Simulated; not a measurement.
# Nudged elastic band of TiSi$_{16}$ (part 1 of 2)

- system: TiSi$_{16}$ (defect cell, 17 atoms in the cell)
- method: DFT PBE-D3(BJ), scalar-relativistic, plane waves, PAW, PAW set soft_1, no spin polarisation

One setting was made poor on purpose. It belongs to a series of runs on one base structure; here: band between the two ends.

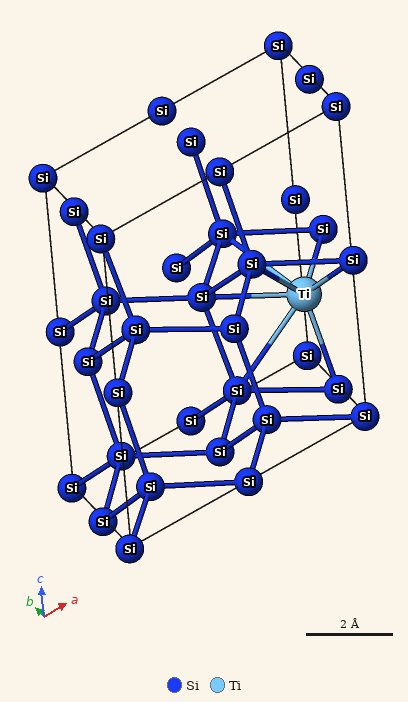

The structure as given in the input (ball-and-stick view of the cell of the calculation, seen slightly off an axis). An atom can appear more than once, as a periodic image.

## Summary

- outcome: converged
- highest image above the start: 1.740 eV
- highest image above the end: 1.740 eV
- electrons treated: 76
- hardware: 1 thread of Intel Xeon (Granite Rapids), 144 GiB of memory available, shared host
- wall time: 12 min
- peak memory: 0.86 GiB

## Notes

A deliberately poor setting: stiff spring. The k-point mesh may be coarse for a cell of this size, so the results may not be converged. Whether the highest image is a saddle point, and of what order, was not checked.

## The input
```yaml
crystal:
  lattice:
    - [0.0, 5.43, 5.43]
    - [5.43, 0.0, 5.43]
    - [5.43, 5.43, 0.0]
  atoms:
    - { symbol: Si, position: [-0.00703643, -0.00227411, -0.00250713] }
    - { symbol: Si, position: [0.12569157, 0.11810246, 0.11788041] }
    - { symbol: Si, position: [0.00139499, -0.01667288, 0.50045575] }
    - { symbol: Si, position: [0.1252941, 0.11738352, 0.62432433] }
    - { symbol: Si, position: [0.00137186, 0.50068887, -0.01687291] }
    - { symbol: Si, position: [0.12528234, 0.62455937, 0.11717116] }
    - { symbol: Si, position: [0.00067962, 0.49983799, 0.49962417] }
    - { symbol: Si, position: [0.12153654, 0.62058898, 0.62039409] }
    - { symbol: Si, position: [0.49882244, -0.00189406, -0.00214027] }
    - { symbol: Si, position: [0.62234407, 0.12166421, 0.12141017] }
    - { symbol: Si, position: [0.49846847, -0.00232966, 0.4920227] }
    - { symbol: Si, position: [0.61888282, 0.11799286, 0.62475874] }
    - { symbol: Si, position: [0.49845879, 0.49227634, -0.00257248] }
    - { symbol: Si, position: [0.61886919, 0.6250097, 0.11775714] }
    - { symbol: Si, position: [0.48423803, 0.500562, 0.50030572] }
    - { symbol: Si, position: [0.61822939, 0.62450253, 0.62425551] }
    - { symbol: Ti, position: [0.87168531, 0.37084179, 0.37062839] }
basis:
  ecutwfc: 420.0
kpoints:
  mp_grid: { grid: [2, 2, 2] }
hamiltonian:
  xc: pbe
  dispersion: d3bj
  pseudopotentials: { kind: paw, paw: { folder: soft_1 } }
scf:
  occupations: { method: gaussian, width: 0.05 }
  lower_state_search: "off"
  max_iter: 100
neb:
  images: 3
  f_tol: 0.05
  max_iterations: 50
  order_check: false
  spring: 50.0
  optimiser: fire
  final_atoms:
    - { symbol: Si, position: [0.01190253, -0.00231588, -0.00182604] }
    - { symbol: Si, position: [0.13434112, 0.12149405, 0.12233949] }
    - { symbol: Si, position: [0.01186772, -0.00240734, 0.49275787] }
    - { symbol: Si, position: [0.13311109, 0.11745675, 0.62494591] }
    - { symbol: Si, position: [0.01191317, 0.49190847, -0.00176035] }
    - { symbol: Si, position: [0.13302318, 0.62441028, 0.1178619] }
    - { symbol: Si, position: [-0.00064835, 0.49997482, 0.50050911] }
    - { symbol: Si, position: [0.13308061, 0.62428045, 0.62503468] }
    - { symbol: Si, position: [0.50516166, -0.00201806, -0.00138182] }
    - { symbol: Si, position: [0.63829751, 0.11809559, 0.11862145] }
    - { symbol: Si, position: [0.51482231, -0.01667689, 0.50121287] }
    - { symbol: Si, position: [0.63826335, 0.1180593, 0.62542735] }
    - { symbol: Si, position: [0.514733, 0.50055784, -0.01620299] }
    - { symbol: Si, position: [0.63830553, 0.62469276, 0.11866835] }
    - { symbol: Si, position: [0.51478371, 0.50040381, 0.50132904] }
    - { symbol: Si, position: [0.63708804, 0.62083894, 0.62113184] }
    - { symbol: Ti, position: [0.38618834, 0.37093341, 0.3716863] }
```

Command:
```bash
dft run input.yaml --threads 1 --pin off --max-ram 3072MiB --backend cpu --events-out ev --progress --plain --runs-dir out
```

## Log
```
Warning: neb: disabling space-group detection — the band's intermediate images generally break the endpoint symmetry, so no spatial operation reduces the k-mesh or symmetrises the density, except that a semilocal band can use its path's symmetry ahead of convergence; time reversal is kept, so that k and −k are solved as one point where they differ and the mesh holds both, and exact exchange and, on two spinor components, a DFT+U term hold to it where the run has them: on two components no moment then forms, and a state that bears one, which a typed moment (crystal.atoms[].spin; refused beside efield: under a hybrid functional) reaches, can lie lower, under hf by electronvolts; crystal.symmetry.detect: false (a key that needs symmetry detection or time reversal refuses this as the deck is read) with time_reversal: false beside it drops time reversal too
Engine: dft, x86_64-unknown-linux-gnu
Pseudopotentials: kind: paw
Pseudopotential: Si, paw, valence charge 4, recommended cutoff 420 eV (normal), [file]
Pseudopotential: Ti, paw, valence charge 12, recommended cutoff 420 eV (normal), [file]
Functional definition: PBE
  parameter kappa = 0.804
  parameter beta = 0.06672455060314922
  exchange = pbe_x(kappa = kappa, mu = beta*pi^2/3)
  correlation = pbe_c(beta = beta)
NEB image 0
Crystal: 17 atoms, lattice volume = 320.206 Å³
Basis set: ecut = 420 eV, 6231 PW (Γ), exchange–correlation on 108×108×108 points (8 copies of the dense FFT grid, shifted against one another)
Bands: 55, of which v1, the nominal top of the filled ones, is band 38 counted from 1 (37 counted from 0)
Symmetry: 1 space group operations
k-points: 8
Non-local potential: Si, projectors of the file, l = 0: 2, l = 1: 2, l = 2: 1
Non-local potential: Ti, projectors of the file, l = 0: 3, l = 1: 2, l = 2: 3, l = 3: 1
PAW form: soft (Blöchl's): semilocal exchange-correlation on the pseudo side does not see the compensation charge
PAW one-centre angular grid: Si, 110 points (default); XC on 64 Gauss nodes
PAW one-centre angular grid: Ti, 590 points (default); XC on 64 Gauss nodes
Initial density: superposition of atomic densities (chi_scale 0.1, normalization cell, long waves kept (reshape's long-wave potential 0.02 eV rms))
Initial wavefunctions: pseudopotential atomic-orbital guess
Functional: x = pbe(κ = 0.804, μ = 0.2195149727645171), c = pbe(β = 0.06672455060314922)
SCF iter   1: F=—  HF=-12682.234057 eV  |F-HF|=—  |Δ(HF+E_count)|=         —  Δρ=9.19e-2  dr2=7.15e1  ethr=3.10e-3  ⟨swp⟩=8.4  Hψ=2334  notcnv=0  defer=30
preconditioner: auto → Kerker (q_TF=auto, 2.147 Å⁻¹)  [metal: Δε(μ)=0.013 eV  Ē_g=7.555 eV  σ=0.050 eV  W_gap=0.15  n_scr=58 (ndim 8)  ℏωp=17.1 eV  f_vac=0.000  D(μ)=36.09/eV (n_scr^D=530)]
SCF iter   2: F=—  HF=-12678.065010 eV  |F-HF|=—  |Δ(HF+E_count)|=    4.17e0  Δρ=4.45e-2  dr2=1.84e1  ethr=3.10e-3  ⟨swp⟩=3.8  Hψ=828  notcnv=0  defer=67
SCF iter   3: F=—  HF=-12676.087169 eV  |F-HF|=—  |Δ(HF+E_count)|=    1.98e0  Δρ=8.00e-3  dr2=4.89e-1  ethr=3.10e-3  ⟨swp⟩=3.5  Hψ=741  notcnv=0  defer=67
SCF iter   4: F=—  HF=-12676.056305 eV  |F-HF|=—  |Δ(HF+E_count)|=   3.09e-2  Δρ=2.63e-3  dr2=4.34e-2  ethr=6.43e-4  ⟨swp⟩=2.6  Hψ=582  notcnv=0  defer=69
SCF iter   5: F=—  HF=-12676.064287 eV  |F-HF|=—  |Δ(HF+E_count)|=   7.98e-3  Δρ=6.06e-4  dr2=1.99e-3  ethr=5.71e-5  ⟨swp⟩=2.0  Hψ=574  notcnv=0  defer=69
SCF iter   6: F=—  HF=-12676.064986 eV  |F-HF|=—  |Δ(HF+E_count)|=   6.99e-4  Δρ=2.46e-4  dr2=2.43e-4  ethr=2.62e-6  ⟨swp⟩=2.4  Hψ=631  notcnv=0  defer=69
SCF iter   7: F=—  HF=-12676.064999 eV  |F-HF|=—  |Δ(HF+E_count)|=   1.25e-5  Δρ=9.58e-5  dr2=3.93e-5  ethr=3.20e-7  ⟨swp⟩=2.0  Hψ=681  notcnv=0  defer=69
SCF iter   8: F=—  HF=-12676.065005 eV  |F-HF|=—  |Δ(HF+E_count)|=   6.49e-6  Δρ=2.49e-5  dr2=3.92e-6  ethr=5.17e-8  ⟨swp⟩=2.1  Hψ=685  notcnv=0  defer=69
SCF iter   9: F=—  HF=-12676.065007 eV  |F-HF|=—  |Δ(HF+E_count)|=   1.67e-6  Δρ=5.28e-6  dr2=1.55e-7  ethr=5.16e-9  ⟨swp⟩=2.0  Hψ=626  notcnv=0  defer=69
SCF iter  10: F=-12676.065007 eV  HF=-12676.065007 eV  |F-HF|=1.67e-9  |Δ(HF+E_count)|=   8.35e-8  Δρ=1.83e-6  dr2=1.73e-8  ethr=1.32e-10  ⟨swp⟩=4.8  Hψ=1378  notcnv=0
SCF 1 converged in 10 iterations: F = -12676.065007 eV  dr2 = 1.73e-8
  greatest PAW one-centre occupation: 0.999 electrons in one spin orbital (limit 2), on the Ti atom at site 16 (counted from 0), in its partial waves of l = 0
NSCF: frozen V_eff on 8 k-points
NEB image 4
SCF iter   1: F=—  HF=-12682.226902 eV  |F-HF|=—  |Δ(HF+E_count)|=         —  Δρ=9.18e-2  dr2=7.14e1  ethr=3.10e-3  ⟨swp⟩=8.2  Hψ=2336  notcnv=0  defer=33
preconditioner: auto → Kerker (q_TF=auto, 2.147 Å⁻¹)  [metal: Δε(μ)=0.001 eV  Ē_g=7.557 eV  σ=0.050 eV  W_gap=0.02  n_scr=58 (ndim 8)  ℏωp=17.1 eV  f_vac=0.000  D(μ)=36.16/eV (n_scr^D=530)]
SCF iter   2: F=—  HF=-12678.063639 eV  |F-HF|=—  |Δ(HF+E_count)|=    4.16e0  Δρ=4.45e-2  dr2=1.84e1  ethr=3.10e-3  ⟨swp⟩=3.5  Hψ=760  notcnv=0  defer=67
SCF iter   3: F=—  HF=-12676.086670 eV  |F-HF|=—  |Δ(HF+E_count)|=    1.98e0  Δρ=7.99e-3  dr2=4.85e-1  ethr=3.10e-3  ⟨swp⟩=3.5  Hψ=739  notcnv=0  defer=67
SCF iter   4: F=—  HF=-12676.056186 eV  |F-HF|=—  |Δ(HF+E_count)|=   3.05e-2  Δρ=2.66e-3  dr2=4.46e-2  ethr=6.38e-4  ⟨swp⟩=2.6  Hψ=582  notcnv=0  defer=69
SCF iter   5: F=—  HF=-12676.064113 eV  |F-HF|=—  |Δ(HF+E_count)|=   7.93e-3  Δρ=5.65e-4  dr2=1.91e-3  ethr=5.87e-5  ⟨swp⟩=2.0  Hψ=574  notcnv=0  defer=69
SCF iter   6: F=—  HF=-12676.064818 eV  |F-HF|=—  |Δ(HF+E_count)|=   7.05e-4  Δρ=2.02e-4  dr2=2.00e-4  ethr=2.51e-6  ⟨swp⟩=2.1  Hψ=581  notcnv=0  defer=69
SCF iter   7: F=—  HF=-12676.064849 eV  |F-HF|=—  |Δ(HF+E_count)|=   3.08e-5  Δρ=9.04e-5  dr2=3.02e-5  ethr=2.63e-7  ⟨swp⟩=2.0  Hψ=680  notcnv=0  defer=69
SCF iter   8: F=—  HF=-12676.064841 eV  |F-HF|=—  |Δ(HF+E_count)|=   8.52e-6  Δρ=2.55e-5  dr2=3.79e-6  ethr=3.98e-8  ⟨swp⟩=2.0  Hψ=708  notcnv=0  defer=69
SCF iter   9: F=—  HF=-12676.064842 eV  |F-HF|=—  |Δ(HF+E_count)|=   1.64e-6  Δρ=5.14e-6  dr2=1.65e-7  ethr=4.98e-9  ⟨swp⟩=2.0  Hψ=639  notcnv=0  defer=69
SCF iter  10: F=-12676.064842 eV  HF=-12676.064842 eV  |F-HF|=3.18e-10  |Δ(HF+E_count)|=   8.45e-8  Δρ=1.53e-6  dr2=1.41e-8  ethr=1.32e-10  ⟨swp⟩=4.6  Hψ=1376  notcnv=0
SCF 2 converged in 10 iterations: F = -12676.064842 eV  dr2 = 1.41e-8
NSCF: frozen V_eff on 8 k-points
NEB end point (image 0): max|allowed force component| = 1.288e-2 eV/Å (the criterion of neb.relax_end_points is 1.000e-2)
NEB end point (image 4): max|allowed force component| = 2.750e-2 eV/Å (the criterion of neb.relax_end_points is 1.000e-2)
NEB image 1
SCF iter   1: F=—  HF=-12683.459472 eV  |F-HF|=—  |Δ(HF+E_count)|=         —  Δρ=1.41e-1  dr2=1.63e2  ethr=3.10e-3  ⟨swp⟩=8.2  Hψ=2486  notcnv=0  defer=34
preconditioner: auto → Resta (q_TF=auto, 2.147 Å⁻¹)  ε∞=6.0  [insulator: Δε(μ)=0.114 eV  Ē_g=7.645 eV  σ=0.050 eV  W_gap=0.89  n_scr=58 (ndim 8)  ℏωp=17.1 eV  f_vac=0.000  D(μ)=2.27/eV (n_scr^D=8)  ε∞_Penn≈6.0]
SCF iter   2: F=—  HF=-12671.368826 eV  |F-HF|=—  |Δ(HF+E_count)|=    1.21e1  Δρ=4.32e-2  dr2=1.49e1  ethr=3.10e-3  ⟨swp⟩=4.8  Hψ=1102  notcnv=0  defer=59
preconditioner: auto → Kerker (q_TF=auto, 2.147 Å⁻¹)  [metal: Δε(μ)=0.021 eV  Ē_g=7.589 eV  σ=0.050 eV  W_gap=0.24  n_scr=58 (ndim 8)  ℏωp=17.1 eV  f_vac=0.000  D(μ)=10.82/eV (n_scr^D=64)]
[...]
NEB image 2
preconditioner: auto → Resta (q_TF=auto, 2.147 Å⁻¹)  ε∞=5.7  [insulator: Δε(μ)=0.149 eV  Ē_g=7.891 eV  σ=0.050 eV  W_gap=0.55  n_scr=58 (ndim 8)  ℏωp=17.1 eV  f_vac=0.000  D(μ)=7.36/eV (n_scr^D=58)  ε∞_Penn≈5.7]
preconditioner: auto → Kerker (q_TF=auto, 2.147 Å⁻¹)  [metal: Δε(μ)=0.047 eV  Ē_g=7.789 eV  σ=0.050 eV  W_gap=0.49  n_scr=58 (ndim 8)  ℏωp=17.1 eV  f_vac=0.000  D(μ)=9.87/eV (n_scr^D=64)]
  greatest PAW one-centre occupation: 1.012 electrons in one spin orbital (limit 2), on the Ti atom at site 16 (counted from 0), in its partial waves of l = 1
NEB image 3
preconditioner: auto → Resta (q_TF=auto, 2.147 Å⁻¹)  ε∞=6.0  [insulator: Δε(μ)=0.111 eV  Ē_g=7.644 eV  σ=0.050 eV  W_gap=0.88  n_scr=58 (ndim 8)  ℏωp=17.1 eV  f_vac=0.000  D(μ)=2.36/eV (n_scr^D=8)  ε∞_Penn≈6.0]
preconditioner: auto → Kerker (q_TF=auto, 2.147 Å⁻¹)  [metal: Δε(μ)=0.022 eV  Ē_g=7.588 eV  σ=0.050 eV  W_gap=0.24  n_scr=58 (ndim 8)  ℏωp=17.1 eV  f_vac=0.000  D(μ)=10.84/eV (n_scr^D=64)]
NEB iter   1: max|band force component| = 4.828e1 eV/Å  barrier→ = 20.2795 eV  barrier← = 20.2794 eV  Δτ_max = 0.2000 Å  (53 SCF iters)
NEB image 1
Initial density: handed on by an earlier stage of this run
Initial wavefunctions: those handed on with the density
preconditioner: auto → Resta (q_TF=auto, 2.147 Å⁻¹)  ε∞=6.1  [insulator: Δε(μ)=0.062 eV  Ē_g=7.552 eV  σ=0.050 eV  W_gap=0.60  n_scr=58 (ndim 8)  ℏωp=17.1 eV  f_vac=0.000  D(μ)=6.25/eV (n_scr^D=26)  ε∞_Penn≈6.1]
preconditioner: auto → Kerker (q_TF=auto, 2.147 Å⁻¹)  [metal: Δε(μ)=0.018 eV  Ē_g=7.531 eV  σ=0.050 eV  W_gap=0.20  n_scr=58 (ndim 8)  ℏωp=17.1 eV  f_vac=0.000  D(μ)=7.15/eV (n_scr^D=58)]
  greatest PAW one-centre occupation: 0.998 electrons in one spin orbital (limit 2), on the Ti atom at site 16 (counted from 0), in its partial waves of l = 0
NEB image 2
preconditioner: auto → Resta (q_TF=auto, 2.147 Å⁻¹)  ε∞=6.0  [insulator: Δε(μ)=0.070 eV  Ē_g=7.630 eV  σ=0.050 eV  W_gap=0.64  n_scr=58 (ndim 8)  ℏωp=17.1 eV  f_vac=0.000  D(μ)=11.68/eV (n_scr^D=88)  ε∞_Penn≈6.0]
preconditioner: auto → Kerker (q_TF=auto, 2.147 Å⁻¹)  [metal: Δε(μ)=0.055 eV  Ē_g=7.556 eV  σ=0.050 eV  W_gap=0.45  n_scr=58 (ndim 8)  ℏωp=17.1 eV  f_vac=0.000  D(μ)=9.35/eV (n_scr^D=58)]
NEB image 3
preconditioner: auto → Resta (q_TF=auto, 2.147 Å⁻¹)  ε∞=6.1  [insulator: Δε(μ)=0.062 eV  Ē_g=7.552 eV  σ=0.050 eV  W_gap=0.59  n_scr=58 (ndim 8)  ℏωp=17.1 eV  f_vac=0.000  D(μ)=6.28/eV (n_scr^D=26)  ε∞_Penn≈6.1]
preconditioner: auto → Kerker (q_TF=auto, 2.147 Å⁻¹)  [metal: Δε(μ)=0.020 eV  Ē_g=7.531 eV  σ=0.050 eV  W_gap=0.22  n_scr=58 (ndim 8)  ℏωp=17.1 eV  f_vac=0.000  D(μ)=7.06/eV (n_scr^D=50)]
NEB iter   2: max|band force component| = 1.916e1 eV/Å  barrier→ = 7.7081 eV  barrier← = 7.7079 eV  Δτ_max = 0.2000 Å  (25 SCF iters)
[... from here on the SCF iterations and repeated set-up lines of each step are left out, up to the last step ...]
NEB image 1
NEB image 2
NEB image 3
NEB iter   3: max|band force component| = 6.566e0 eV/Å  barrier→ = 3.4431 eV  barrier← = 3.4429 eV  Δτ_max = 0.0945 Å  (27 SCF iters)
NEB image 1
NEB image 2
NEB image 3
NEB iter   4: max|band force component| = 4.191e0 eV/Å  barrier→ = 2.6616 eV  barrier← = 2.6615 eV  Δτ_max = 0.1548 Å  (23 SCF iters)
NEB image 1
NEB image 2
NEB image 3
NEB iter   5: max|band force component| = 2.399e0 eV/Å  barrier→ = 2.1955 eV  barrier← = 2.1953 eV  Δτ_max = 0.1867 Å  (24 SCF iters)
NEB image 1
NEB image 2
NEB image 3
NEB iter   6: max|band force component| = 2.083e0 eV/Å  barrier→ = 2.1411 eV  barrier← = 2.1410 eV  Δτ_max = 0.0075 Å  (23 SCF iters)
NEB image 1
NEB image 2
NEB image 3
NEB iter   7: max|band force component| = 1.854e0 eV/Å  barrier→ = 2.1088 eV  barrier← = 2.1086 eV  Δτ_max = 0.0142 Å  (18 SCF iters)
NEB image 1
NEB image 2
NEB image 3
NEB iter   8: max|band force component| = 1.644e0 eV/Å  barrier→ = 2.0550 eV  barrier← = 2.0548 eV  Δτ_max = 0.0192 Å  (18 SCF iters)
NEB image 1
NEB image 2
NEB image 3
NEB iter   9: max|band force component| = 1.740e0 eV/Å  barrier→ = 1.9973 eV  barrier← = 1.9971 eV  Δτ_max = 0.0246 Å  (20 SCF iters)
NEB image 1
NEB image 2
NEB image 3
NEB iter  10: max|band force component| = 1.804e0 eV/Å  barrier→ = 1.9529 eV  barrier← = 1.9527 eV  Δτ_max = 0.0316 Å  (18 SCF iters)
NEB image 1
NEB image 2
NEB image 3
NEB iter  11: max|band force component| = 1.766e0 eV/Å  barrier→ = 1.9306 eV  barrier← = 1.9305 eV  Δτ_max = 0.0390 Å  (20 SCF iters)
NEB image 1
NEB image 2
NEB image 3
NEB iter  12: max|band force component| = 1.604e0 eV/Å  barrier→ = 1.9250 eV  barrier← = 1.9248 eV  Δτ_max = 0.0501 Å  (18 SCF iters)
NEB image 1
NEB image 2
NEB image 3
NEB iter  13: max|band force component| = 1.279e0 eV/Å  barrier→ = 1.9200 eV  barrier← = 1.9199 eV  Δτ_max = 0.0604 Å  (18 SCF iters)
NEB image 1
NEB image 2
NEB image 3
NEB iter  14: max|band force component| = 9.229e-1 eV/Å  barrier→ = 1.8992 eV  barrier← = 1.8990 eV  Δτ_max = 0.0679 Å  (19 SCF iters)
NEB image 1
NEB image 2
NEB image 3
NEB iter  15: max|band force component| = 5.534e-1 eV/Å  barrier→ = 1.8615 eV  barrier← = 1.8614 eV  Δτ_max = 0.0692 Å  (19 SCF iters)
NEB image 1
NEB image 2
NEB image 3
NEB iter  16: max|band force component| = 5.648e-1 eV/Å  barrier→ = 1.8310 eV  barrier← = 1.8308 eV  Δτ_max = 0.0596 Å  (19 SCF iters)
NEB image 1
NEB image 2
NEB image 3
NEB iter  17: max|band force component| = 1.062e0 eV/Å  barrier→ = 1.8241 eV  barrier← = 1.8240 eV  Δτ_max = 0.0025 Å  (19 SCF iters)
NEB image 1
NEB image 2
NEB image 3
NEB iter  18: max|band force component| = 1.012e0 eV/Å  barrier→ = 1.8201 eV  barrier← = 1.8199 eV  Δτ_max = 0.0048 Å  (18 SCF iters)
NEB image 1
NEB image 2
NEB image 3
NEB iter  19: max|band force component| = 9.150e-1 eV/Å  barrier→ = 1.8132 eV  barrier← = 1.8130 eV  Δτ_max = 0.0070 Å  (18 SCF iters)
NEB image 1
NEB image 2
NEB image 3
NEB iter  20: max|band force component| = 7.787e-1 eV/Å  barrier→ = 1.8053 eV  barrier← = 1.8052 eV  Δτ_max = 0.0088 Å  (18 SCF iters)
NEB image 1
NEB image 2
NEB image 3
NEB iter  21: max|band force component| = 6.124e-1 eV/Å  barrier→ = 1.7984 eV  barrier← = 1.7983 eV  Δτ_max = 0.0102 Å  (18 SCF iters)
NEB image 1
NEB image 2
NEB image 3
NEB iter  22: max|band force component| = 5.087e-1 eV/Å  barrier→ = 1.7938 eV  barrier← = 1.7937 eV  Δτ_max = 0.0111 Å  (18 SCF iters)
NEB image 1
NEB image 2
NEB image 3
NEB iter  23: max|band force component| = 5.036e-1 eV/Å  barrier→ = 1.7915 eV  barrier← = 1.7913 eV  Δτ_max = 0.0123 Å  (18 SCF iters)
NEB image 1
NEB image 2
NEB image 3
NEB iter  24: max|band force component| = 4.640e-1 eV/Å  barrier→ = 1.7899 eV  barrier← = 1.7898 eV  CI = image 1  Δτ_max = 0.0013 Å  (18 SCF iters)
NEB image 1
NEB image 2
NEB image 3
NEB iter  25: max|band force component| = 4.430e-1 eV/Å  barrier→ = 1.7889 eV  barrier← = 1.7887 eV  CI = image 1  Δτ_max = 0.0026 Å  (18 SCF iters)
NEB image 1
NEB image 2
NEB image 3
NEB iter  26: max|band force component| = 4.028e-1 eV/Å  barrier→ = 1.7871 eV  barrier← = 1.7870 eV  CI = image 1  Δτ_max = 0.0037 Å  (18 SCF iters)
NEB image 1
NEB image 2
NEB image 3
NEB iter  27: max|band force component| = 3.466e-1 eV/Å  barrier→ = 1.7851 eV  barrier← = 1.7850 eV  CI = image 1  Δτ_max = 0.0047 Å  (18 SCF iters)
NEB image 1
NEB image 2
NEB image 3
NEB iter  28: max|band force component| = 2.794e-1 eV/Å  barrier→ = 1.7833 eV  barrier← = 1.7832 eV  CI = image 1  Δτ_max = 0.0055 Å  (18 SCF iters)
NEB image 1
NEB image 2
NEB image 3
NEB iter  29: max|band force component| = 2.082e-1 eV/Å  barrier→ = 1.7819 eV  barrier← = 1.7818 eV  CI = image 1  Δτ_max = 0.0059 Å  (18 SCF iters)
NEB image 1
NEB image 2
NEB image 3
NEB iter  30: max|band force component| = 1.454e-1 eV/Å  barrier→ = 1.7807 eV  barrier← = 1.7806 eV  CI = image 1  Δτ_max = 0.0066 Å  (18 SCF iters)
NEB image 1
NEB image 2
NEB image 3
```
